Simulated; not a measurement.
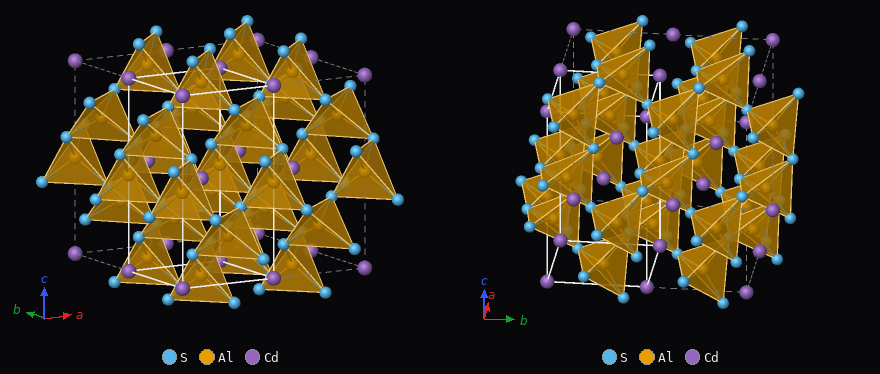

Polyhedra are drawn about Al (bonds: Al–S below 2.5 Å); other atoms are plain spheres. Two views of the same piece.

Al₂CdS₄ (space group I-4, No. 82). Coordinates: coordinates from a relaxation (final pressure about 3.3 GPa) with DFT, PAW plane waves, r2scan; the starting structure was generated, so it need not be a known form of this composition.

Sharing among the drawn polyhedra:

| site | polyhedron | corner-sharing neighbours | edge-sharing | face-sharing | bond (Å) |
| --- | --- | --- | --- | --- | --- |
| Al(2b) | AlS4 tetrahedron | 4 | 0 | 0 | 2.24 |
| Al(2d) | AlS4 tetrahedron | 4 | 0 | 0 | 2.24 |

They form a three-dimensional framework of corner-sharing tetrahedra.

Time and hardware: the run behind this (7 atoms in its input) needed 48 s on 2 threads (processor not recorded). The program was a development build.
